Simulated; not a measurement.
**Geometry relaxation of Al₈GaSb₁₀ (part 3 of 3)**

The same run, continued: Al₈GaSb₁₀ (19 atoms in the cell); DFT PBE, scalar-relativistic, plane waves, PAW, no spin polarisation; cutoff 420 eV, 2×2×2 k-mesh, Gaussian smearing of 0.1 eV. The structure was built on a prototype by a generator; it need not be a known phase. It belongs to a series of runs on one base structure; here: 1 of 2 Ga atoms taken out at random.

Geometry of the input (Å; fractional positions):
```
4.4014  0.0000  -6.2212
-4.4014  0.0000  -6.2212
2.2007  11.0015  -3.1106
Al 0.3979  0.0004  0.1993
Al 0.9051  0.4984  0.2001
Al 0.2968  0.4956  0.3995
Al 0.8027  0.9990  0.3989
Al 0.6992  0.5022  0.6004
Al 0.1988  0.0026  0.5964
Al 0.5976  0.9994  0.8020
Al 0.0984  0.5018  0.7994
Ga 0.5021  0.4967  0.9991
Sb 0.6276  0.1258  0.9984
Sb 0.1185  0.6236  0.0026
Sb 0.0304  0.1227  0.2029
Sb 0.5258  0.6248  0.2004
Sb 0.4251  0.1280  0.3970
Sb 0.9271  0.6212  0.4017
Sb 0.8258  0.1239  0.5944
Sb 0.3229  0.6307  0.5959
Sb 0.2302  0.1227  0.7975
Sb 0.7240  0.6226  0.7986
```

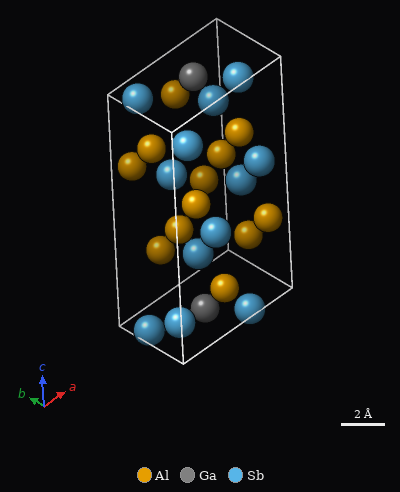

**Figure 1.** The geometry at step 5 of the log (spheres-only view of the cell of the calculation, seen slightly off an axis).

**Output, continued**
```
  k-point 3: bands = ["-22.5062", "-22.4693", "-22.4570", "-22.4401", "-22.4331", "-22.4255", "-22.3838", "-22.3761", "-22.3587", "-22.3496", "-22.1912", "-22.1898", "-22.1888", "-22.1827", "-22.1817", "-22.1715", "-22.1701", "-22.1595", "-22.1583", "-22.1576", "-22.1555", "-22.1550", "-22.1546", "-22.1349", "-22.1038", "-22.0976", "-22.0913", "-22.0736", "-22.0730", "-22.0721", "-22.0651", "-22.0647", "-22.0572", "-22.0569", "-22.0509", "-22.0507", "-22.0414", "-22.0409", "-22.0406", "-22.0279", "-22.0221", "-22.0191", "-22.0188", "-22.0130", "-22.0122", "-22.0066", "-22.0049", "-22.0000", "-21.9956", "-21.9905", "-8.4910", "-8.4745", "-8.4708", "-8.4494", "-8.4300", "-3.9715", "-3.7162", "-3.5464", "-3.3653", "-3.2185", "-2.8358", "-2.7111", "-2.6711", "-2.4827", "-2.3509", "0.6865", "0.8652", "1.1431", "1.2826", "1.4947", "1.8520", "1.9014", "2.2962", "3.0000", "3.1311", "3.2702", "3.3573", "3.5284", "3.5942", "3.6746", "3.7689", "4.0152", "4.1400", "4.2763", "4.6545", "4.7756", "4.8375", "4.9138", "5.0015", "5.1494", "5.2609", "5.4110", "5.4850", "5.6487", "6.3289", "7.8495", "8.2937", "8.3688", "8.5170", "8.6283", "8.7212", "8.7740", "8.9381", "9.0157", "9.2120", "9.4063", "9.5481", "9.6877", "9.7870", "9.8895", "10.1084", "10.3092", "10.3355"]
--- Relaxed structure (8 steps of the walk, 7 accepted, 1 SCFs on fresh bases) ---
  F+E_penalty+E_count = -72929.00659941 eV   max|allowed force component| = 1.366e-2 eV/Å   (the final SCF, on the basis selected at the relaxed cell)
  cell:  # Å, volume = 570.5811 Å³
    - [4.3198434927356475, -0.004081403858691127, -6.377870768934165]
    - [-4.29901937765995, -0.003637180512138081, -6.363138110144512]
    - [2.1593665656772267, 10.389858869678262, -3.1821106593106063]
  atoms:
    - { symbol: Al, position: [0.40292081015235937, 0.0009010861267306769, 0.19447336062735388] }
    - { symbol: Al, position: [0.9092471585383968, 0.4990954166838141, 0.18025324752719554] }
    - { symbol: Al, position: [0.29727610735741455, 0.4951514828001998, 0.40279080636763104] }
    - { symbol: Al, position: [0.8112505588455899, 0.9944132107566256, 0.3719531586135066] }
    - { symbol: Al, position: [0.7012330983104249, 0.4966282241829415, 0.5954272507670938] }
    - { symbol: Al, position: [0.18385115701554386, -0.007067299620526657, 0.6265593485689173] }
    - { symbol: Al, position: [0.5976387785260009, 1.0027614351770149, 0.8037648585953879] }
    - { symbol: Al, position: [0.09102400182795944, 0.49796432441502175, 0.8175408240144826] }
    - { symbol: Ga, position: [0.4924399386831909, 0.4991225936097654, 0.9988350423552528] }
    - { symbol: Sb, position: [0.6663336427389945, 0.10856949133610272, 0.9991509731946837] }
    - { symbol: Sb, position: [0.10150951402712544, 0.6861255156870747, -0.0008988222087312723] }
    - { symbol: Sb, position: [0.04952763921380471, 0.12339046377707998, 0.15281035196674542] }
    - { symbol: Sb, position: [0.5246156144477243, 0.6231777965933865, 0.20092826104548284] }
    - { symbol: Sb, position: [0.4169493343199157, 0.11840184396911424, 0.4119109970214646] }
    - { symbol: Sb, position: [0.9306653618399325, 0.6186275354556385, 0.38914160368688394] }
    - { symbol: Sb, position: [0.8302608918479408, 0.12017569965709107, 0.5868827388290897] }
    - { symbol: Sb, position: [0.32084223412109564, 0.6175998146181391, 0.6094094302119346] }
    - { symbol: Sb, position: [0.20240431549931315, 0.12256674903582582, 0.8459276436664025] }
    - { symbol: Sb, position: [0.7261049049872736, 0.6245552643389632, 0.7977919371492216] }
```

**Trajectory as extended XYZ (Å, eV, eV/Å), 9 frames, from step=1 to step=9**
```
19
Lattice="4.4014 0.0000 -6.2212 -4.4014 0.0000 -6.2212 2.2007 11.0015 -3.1106" Properties=species:S:1:pos:R:3:forces:R:3 step=1 energy=-72928.47377 pressure_GPa=-0.24
Al    2.1883    2.1931   -3.0984    0.1327  -0.2576  -0.0369
Al    2.2306    2.2015   -9.3538    0.0556   0.1097   0.3384
Al    0.0042    4.3950   -6.1722   -0.0607  -0.0900  -0.4107
Al    0.0138    4.3886  -12.4494    0.0070  -0.2202   0.3086
Al    2.1886    6.6057   -9.3417   -0.0269  -0.1390   0.3223
Al    2.1758    6.5611   -3.1083   -0.0202   0.1958  -0.0878
Al   -0.0034    8.8230  -12.4303   -0.0073  -0.1173   0.0018
Al   -0.0161    8.7943   -6.2208    0.2796  -0.0127   0.0322
Ga    2.2223   10.9919   -9.3218   -0.2685   0.0760  -0.0624
Sb    4.4057   10.9837   -7.7923    0.3463   0.1208  -0.0399
Sb   -2.2176    0.0283   -4.6248   -0.0349  -0.2867  -0.4586
Sb    0.0404    2.2320   -1.5839   -0.2880  -0.2539   0.2113
Sb    0.0052    2.2048   -7.7813    0.0909   0.0108   0.0767
Sb    2.1813    4.3675   -4.6757    0.3813   0.2109  -0.0527
Sb    2.2304    4.4198  -10.8825   -0.3473  -0.0104  -0.0135
Sb    4.3973    6.5397   -7.7575   -0.1152   0.3043  -0.2140
Sb   -0.0431    6.5562   -7.7860    0.2333   0.1160   0.0619
Sb    2.2286    8.7739   -4.6763   -0.3150   0.0746   0.1560
Sb    2.2037    8.7862  -10.8617   -0.0426   0.1688  -0.1329
19
Lattice="4.3617 0.0057 -6.2074 -4.3685 -0.0083 -6.2122 2.1982 10.8548 -3.1014" Properties=species:S:1:pos:R:3:forces:R:3 step=2 energy=-72928.69660 pressure_GPa=0.02
Al    2.1701    2.1029   -3.0753   -0.0920   0.1356  -0.0044
Al    2.2234    2.1156   -9.2928    0.0441  -0.1308  -0.2136
Al    0.0000    4.3233   -6.2183    0.0160   0.0934   0.2693
Al    0.0117    4.2750  -12.4071   -0.0078   0.0451  -0.1990
Al    2.1692    6.5038   -9.2771    0.0564   0.0883  -0.2946
Al    2.1821    6.5608   -3.0966    0.0387  -0.0456   0.1177
Al   -0.0439    8.7119  -12.3887   -0.0496   0.1027   0.0422
Al    0.0580    8.7110   -6.2067   -0.1603   0.1167  -0.0225
Ga    2.2001   10.8561   -9.3096    0.1159  -0.0832   0.0347
Sb    4.5066   10.8496   -7.8468    0.1105  -0.0919  -0.0976
Sb   -2.2658   -0.0257   -4.7757   -0.2805   0.1439   0.1959
Sb   -0.0037    2.0411   -1.4792    0.1376  -0.2415  -0.0226
Sb    0.0229    2.1612   -7.7635   -0.0850  -0.0260  -0.1171
Sb    2.2254    4.3580   -4.6627   -0.3956  -0.0875   0.1469
Sb    2.1531    4.3325  -10.8551    0.3724  -0.0203   0.0707
Sb    4.3490    6.5049   -7.7583    0.1520  -0.1684   0.1013
Sb    0.0124    6.5204   -7.7503   -0.2359  -0.0569   0.0197
Sb    2.1538    8.7718   -4.5829    0.2205   0.3466  -0.0062
Sb    2.1904    8.6913  -10.8770    0.0425  -0.1203  -0.0209
19
Lattice="4.3321 0.0090 -6.1971 -4.3462 -0.0035 -6.2071 2.1817 10.7334 -3.1034" Properties=species:S:1:pos:R:3:forces:R:3 step=3 energy=-72928.85317 pressure_GPa=0.06
Al    2.1313    2.0459   -3.0931   -0.0098   0.0959  -0.0062
Al    2.2304    2.0448   -9.2715   -0.0338  -0.0422  -0.0936
Al    0.0037    4.2855   -6.2099   -0.0179   0.0197   0.0802
Al   -0.0083    4.1539  -12.3769    0.0170   0.0474   0.0073
Al    2.1701    6.4361   -9.2783    0.0064   0.0391  -0.1061
Al    2.1677    6.5844   -3.1106    0.0255  -0.0701   0.1571
Al   -0.0563    8.6553  -12.3975    0.0061  -0.0051  -0.0363
Al    0.0651    8.6818   -6.1965   -0.0928   0.0315  -0.0415
Ga    2.1601   10.7216   -9.2680    0.0520  -0.0169  -0.0567
Sb    4.5557   10.7192   -7.9306    0.0782  -0.0216   0.0643
Sb   -2.3820   -0.0033   -4.8252   -0.1394   0.0375   0.1331
Sb    0.0142    1.8640   -1.4325    0.0173  -0.2120  -0.1095
Sb    0.0010    2.1221   -7.7740    0.0115   0.0341  -0.0149
Sb    2.1687    4.3258   -4.6131   -0.1015  -0.0785  -0.0049
Sb    2.1670    4.2532  -10.8317    0.1116  -0.0270   0.0441
Sb    4.3412    6.3929   -7.7196   -0.0093  -0.0032   0.0152
Sb   -0.0042    6.4830   -7.7427   -0.0163  -0.0055   0.0067
Sb    2.1650    8.8599   -4.5502    0.0574   0.2556  -0.0896
Sb    2.1692    8.5966  -10.8850    0.0379  -0.0787   0.0514
19
Lattice="4.3248 -0.0004 -6.2533 -4.3150 -0.0032 -6.2464 2.1659 10.5561 -3.1234" Properties=species:S:1:pos:R:3:forces:R:3 step=4 energy=-72928.93557 pressure_GPa=0.04
Al    2.1245    2.0370   -3.1125    0.0540  -0.0910  -0.0437
Al    2.2174    1.9438   -9.3550   -0.0811  -0.0627  -0.0503
Al    0.0109    4.2352   -6.2288   -0.0020  -0.0595  -0.1226
Al    0.0105    3.9740  -12.4853    0.0198   0.0281   0.1496
Al    2.1800    6.3024   -9.3624   -0.0209   0.0129  -0.0074
Al    2.1620    6.5674   -3.1273    0.0037  -0.1012   0.1630
Al   -0.0282    8.5067  -12.4904    0.0438   0.0189  -0.0875
Al    0.0492    8.5842   -6.2300   -0.0142   0.0471  -0.0812
Ga    2.1521   10.5371   -9.2938    0.0335   0.0305  -0.1249
Sb    4.6151   10.5513   -7.9908   -0.1142   0.0045   0.1396
Sb   -2.4849   -0.0049   -4.9091    0.0435  -0.0121   0.1221
Sb    0.0108    1.6470   -1.4630    0.0025  -0.0541  -0.1558
Sb    0.0155    2.0938   -7.8227    0.0230   0.0478   0.1038
Sb    2.1617    4.2851   -4.6434    0.0556   0.0811   0.0109
Sb    2.1896    4.1302  -10.9170   -0.0565  -0.0333   0.0603
Sb    4.3377    6.2403   -7.7726   -0.0190   0.0385  -0.0316
Sb    0.0144    6.4020   -7.7998    0.0466   0.0638   0.0534
Sb    2.1741    8.8950   -4.5949   -0.0155   0.0741  -0.1840
Sb    2.1787    8.4408  -10.9516   -0.0024  -0.0333   0.0861
19
Lattice="4.3252 -0.0253 -6.4028 -4.2900 -0.0128 -6.3778 2.1470 10.2767 -3.1677" Properties=species:S:1:pos:R:3:forces:R:3 step=5 energy=-72928.89925 pressure_GPa=0.06 accepted=F
Al    2.1486    2.0105   -3.1907    0.0185  -0.1442  -0.0304
Al    2.1709    1.7831   -9.5804   -0.0234  -0.0060   0.0314
Al    0.0230    4.1383   -6.3071    0.0193  -0.0410  -0.2798
Al    0.0322    3.7152  -12.7226   -0.0012   0.0747   0.1670
Al    2.1880    6.0787   -9.5555   -0.0345  -0.0600   0.1320
Al    2.1694    6.4959   -3.1081   -0.0364  -0.0444   0.0003
Al    0.0235    8.2316  -12.7715    0.0281   0.0202  -0.0170
Al    0.0055    8.4175   -6.3390    0.1020   0.0580  -0.1349
Ga    2.1324   10.2382   -9.4827    0.0122   0.0574  -0.0883
Sb    4.6061   10.2684   -8.1306   -0.0944   0.0253   0.0682
Sb   -2.5709   -0.0120   -5.0671    0.0949  -0.0960   0.1619
Sb    0.0115    1.4454   -1.5933   -0.0331   0.7105  -0.0426
Sb    0.0245    2.0584   -7.9732    0.0466   0.0001   0.1207
Sb    2.1597    4.2443   -4.7162    0.2296   0.0768  -0.0527
Sb    2.2235    3.9384  -11.1397   -0.2283   0.0109   0.0233
Sb    4.3340    5.9820   -7.9267   -0.0031   0.0291  -0.0770
Sb    0.0507    6.2640   -7.9300    0.0694   0.0066   0.0614
Sb    2.1956    8.8087   -4.7680   -0.1287  -0.7623  -0.0526
Sb    2.1851    8.1625  -11.1574   -0.0375   0.0843   0.0092
19
Lattice="4.3277 -0.0120 -6.3566 -4.3081 -0.0071 -6.3427 2.1577 10.4588 -3.1614" Properties=species:S:1:pos:R:3:forces:R:3 step=6 energy=-72928.99394 pressure_GPa=-0.13
Al    2.1547    2.0410   -3.1754    0.0220  -0.0744  -0.0252
Al    2.1745    1.8795   -9.5231    0.0031   0.0104   0.0634
Al    0.0162    4.2020   -6.2980    0.0157  -0.0271  -0.1356
Al    0.0242    3.8948  -12.6410    0.0013  -0.0164   0.0642
Al    2.1801    6.2178   -9.5010   -0.0077  -0.0230   0.0522
Al    2.1723    6.5235   -3.1003   -0.0176   0.0080  -0.0261
Al    0.0091    8.3939  -12.6999    0.0164  -0.0015  -0.0302
Al    0.0108    8.5301   -6.3280    0.0788   0.0052  -0.0047
Ga    2.1444   10.4341   -9.4578   -0.0013   0.0255   0.0145
Sb    4.5801   10.4508   -8.0739   -0.0351   0.0127   0.0016
Sb   -2.5097   -0.0096   -4.9841    0.0212  -0.0479  -0.0492
Sb    0.0103    1.6416   -1.5781   -0.0359  -0.1286   0.0114
Sb    0.0186    2.0930   -7.9269    0.0184   0.0094   0.0522
Sb    2.1630    4.2880   -4.7029    0.1258   0.0465   0.0043
Sb    2.2095    4.0596  -11.0697   -0.1292   0.0120   0.0022
Sb    4.3308    6.1364   -7.8885    0.0192   0.0389  -0.0292
Sb    0.0400    6.3527   -7.8889    0.0174   0.0121   0.0233
Sb    2.1841    8.7984   -4.7428   -0.0867   0.1090   0.0055
Sb    2.1813    8.3299  -11.0998   -0.0256   0.0294   0.0054
19
Lattice="4.3238 -0.0035 -6.3987 -4.3056 -0.0071 -6.3858 2.1664 10.3327 -3.1899" Properties=species:S:1:pos:R:3:forces:R:3 step=7 energy=-72929.00690 pressure_GPa=0.01
Al    2.1650    2.0050   -3.2009    0.0153   0.0311  -0.0399
Al    2.1714    1.8482   -9.5758   -0.0094   0.0235  -0.0380
Al    0.0267    4.1618   -6.3378    0.0135  -0.0203  -0.0465
Al    0.0337    3.8221  -12.7216    0.0061   0.0168  -0.0107
Al    2.1836    6.1433   -9.5500   -0.0013   0.0144  -0.0300
Al    2.1798    6.4851   -3.1191    0.0056  -0.0181  -0.0376
Al    0.0059    8.3005  -12.7903    0.0261  -0.0328  -0.0221
Al    0.0156    8.4478   -6.3682   -0.0248  -0.0047  -0.0469
Ga    2.1464   10.3148   -9.5190   -0.0012  -0.0117  -0.0297
Sb    4.5848   10.3219   -8.1501   -0.0087   0.0044   0.0196
Sb   -2.5184   -0.0127   -5.0345   -0.0079  -0.0094   0.0275
Sb    0.0158    1.5700   -1.6064   -0.0016   0.0093   0.0395
Sb    0.0222    2.0710   -7.9772   -0.0018   0.0257   0.0316
Sb    2.1899    4.2613   -4.7389   -0.0220  -0.0102   0.0183
Sb    2.2035    4.0110  -11.1480   -0.0032  -0.0133   0.0226
Sb    4.3436    6.0558   -7.9528   -0.0149  -0.0036   0.0216
Sb    0.0458    6.2936   -7.9444    0.0153  -0.0028   0.0363
Sb    2.1733    8.7430   -4.7912    0.0197   0.0004   0.0495
Sb    2.1760    8.2339  -11.1836   -0.0050   0.0012   0.0347
19
Lattice="4.3198 -0.0041 -6.3779 -4.2990 -0.0036 -6.3631 2.1594 10.3899 -3.1821" Properties=species:S:1:pos:R:3:forces:R:3 step=8 energy=-72929.01128 pressure_GPa=0.00
Al    2.1566    2.0189   -3.1943    0.0034   0.0034  -0.0072
Al    2.1714    1.8673   -9.5485   -0.0001   0.0022  -0.0038
Al    0.0253    4.1819   -6.3284   -0.0010  -0.0022  -0.0049
Al    0.0327    3.8576  -12.6852    0.0029   0.0033   0.0137
Al    2.1799    6.1817   -9.5272   -0.0004   0.0010   0.0004
Al    2.1776    6.5091   -3.1214    0.0017  -0.0032   0.0095
Al    0.0064    8.3449  -12.7500    0.0067  -0.0056  -0.0046
Al    0.0178    8.4920   -6.3507   -0.0006   0.0033  -0.0039
Ga    2.1384   10.3739   -9.4951   -0.0038  -0.0002   0.0045
Sb    4.5692   10.3779   -8.1200    0.0006   0.0051   0.0033
Sb   -2.5131   -0.0122   -5.0105   -0.0001  -0.0016   0.0002
Sb    0.0135    1.5870   -1.5873   -0.0035  -0.0089  -0.0033
Sb    0.0211    2.0832   -7.9507    0.0011   0.0041   0.0032
Sb    2.1816    4.2776   -4.7234   -0.0050  -0.0066  -0.0058
Sb    2.2011    4.0371  -11.1104    0.0030  -0.0033  -0.0003
Sb    4.3373    6.0938   -7.9275   -0.0055   0.0001  -0.0004
Sb    0.0469    6.3281   -7.9154    0.0031   0.0012   0.0051
Sb    2.1741    8.7878   -4.7627   -0.0047   0.0107  -0.0032
Sb    2.1744    8.2837  -11.1438    0.0021  -0.0027  -0.0025
19
Lattice="4.3198 -0.0041 -6.3779 -4.2990 -0.0036 -6.3631 2.1594 10.3899 -3.1821" Properties=species:S:1:pos:R:3:forces:R:3 step=9 energy=-72929.00660 pressure_GPa=-0.00
Al    2.1566    2.0189   -3.1943    0.0034   0.0034  -0.0072
Al    2.1714    1.8673   -9.5485   -0.0001   0.0022  -0.0038
Al    0.0253    4.1819   -6.3284   -0.0010  -0.0022  -0.0049
Al    0.0327    3.8576  -12.6852    0.0029   0.0033   0.0137
Al    2.1799    6.1817   -9.5272   -0.0004   0.0010   0.0004
Al    2.1776    6.5091   -3.1214    0.0017  -0.0032   0.0095
Al    0.0064    8.3449  -12.7500    0.0067  -0.0056  -0.0046
Al    0.0178    8.4920   -6.3507   -0.0006   0.0033  -0.0040
Ga    2.1384   10.3739   -9.4951   -0.0038  -0.0002   0.0046
Sb    4.5692   10.3779   -8.1200    0.0007   0.0051   0.0033
Sb   -2.5131   -0.0122   -5.0105   -0.0002  -0.0016   0.0002
Sb    0.0135    1.5870   -1.5873   -0.0036  -0.0089  -0.0033
Sb    0.0211    2.0832   -7.9507    0.0011   0.0042   0.0032
Sb    2.1816    4.2776   -4.7234   -0.0050  -0.0066  -0.0058
Sb    2.2011    4.0371  -11.1104    0.0030  -0.0033  -0.0003
Sb    4.3373    6.0938   -7.9275   -0.0055   0.0001  -0.0004
Sb    0.0469    6.3281   -7.9154    0.0031   0.0011   0.0051
Sb    2.1741    8.7878   -4.7627   -0.0047   0.0107  -0.0032
Sb    2.1744    8.2837  -11.1438    0.0021  -0.0028  -0.0025
```

**Summary**

```csv
quantity,value
outcome,converged
space group (tolerance 0.01 Å),P1 (1)
electrons treated,187
free energy,−72929.0066 eV
Fermi energy,6.088 eV
gap on the k-point mesh,none (metallic)
pressure,0.00 GPa
final volume,570.58 Å³
largest force (length of the vector) at the end,0.014 eV/Å
final cell,"a = 7.703 Å, b = 7.679 Å, c = 11.079 Å, α = 82.62°, β = 69.72°, γ = 68.15°"
hardware,"4 threads of Intel Xeon (Granite Rapids), 192 GiB of memory available, shared host"
wall time,55 s (CPU time 3.4 min)
peak memory,1.6 GiB
```
